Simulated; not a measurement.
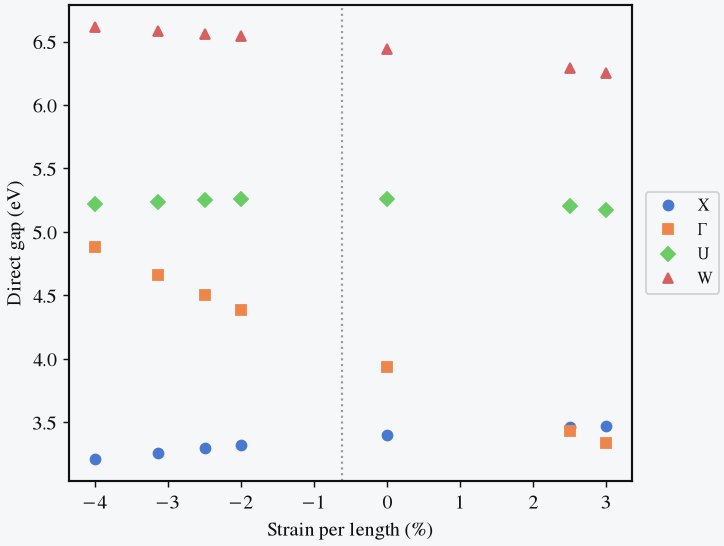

Direct gap at each named k point. The names follow the standardised cell of this lattice; in reduced coordinates of the cell that was run, X is (0.5, 0, 0.5), U is (0.625, 0.25, 0.625) and W is (0.5, 0.25, 0.75). One run is left out (dotted line).

System: rocksalt SrO, space group Fm-3m, 2 atoms in the primitive cell, relaxed with r2SCAN; unstrained, cubic a = 5.160 Å. All lengths are scaled by the strain listed; symmetry fixes the atoms. Points keep the names and reduced coordinates of the unstrained primitive cell. Method: PBE, built-in PAW set, no spin polarisation, no spin-orbit coupling, 8×8×8 k mesh, 420 eV cutoff.

| strain | X (eV) | Γ (eV) | U (eV) | W (eV) |
| --- | --- | --- | --- | --- |
| −4 % | 3.21 | 4.88 | 5.22 | 6.62 |
| −3.14 % | 3.26 | 4.66 | 5.24 | 6.59 |
| −2.49 % | 3.30 | 4.50 | 5.25 | 6.56 |
| −2 % | 3.32 | 4.38 | 5.26 | 6.54 |
| 0 % | 3.40 | 3.93 | 5.26 | 6.44 |
| +2.5 % | 3.46 | 3.43 | 5.20 | 6.29 |
| +3 % | 3.47 | 3.33 | 5.17 | 6.25 |

Estimate the values at −0.62 %.

Answer. Fits through the other points give 3.38 eV at X, 4.07 eV at Γ, 5.26 eV at U and 6.48 eV at W (parabolas). The run itself gives 3.38, 4.07, 5.26 and 6.47 eV, within 0.01 eV of the estimates.

How fast do these gaps move with strain?

Answer. Straight lines through the points have slopes of +37 at X, −219 at Γ and −52 at W (meV for each 1 % of strain). The points bend away from straight lines by up to 0.04 eV, so these are means over the range. No slope is given for U, where the curve bends too much.

The smallest gap over all k points computed is 3.21, 3.26, 3.27, 3.28, 3.31, 3.32, 3.34 and 3.33 eV in turn; it lies up to 0.09 eV under the lowest value plotted. LDA, GGA and most meta-GGA functionals understate gaps.

Run times: 8 timed runs behind this (PBE single point; inputs of 2 atoms) took 0.45 to 3.4 s of wall time each (median 0.65 s), on 2 to 4 threads of Intel Xeon at 2.7 GHz (where recorded). Launch command of the longest: `dft run input.yaml --threads 4 --pin off --max-ram 3686MiB --backend cpu --events-out ev --progress --plain --runs-dir out`. Some hosts were shared, and the program was a development build.
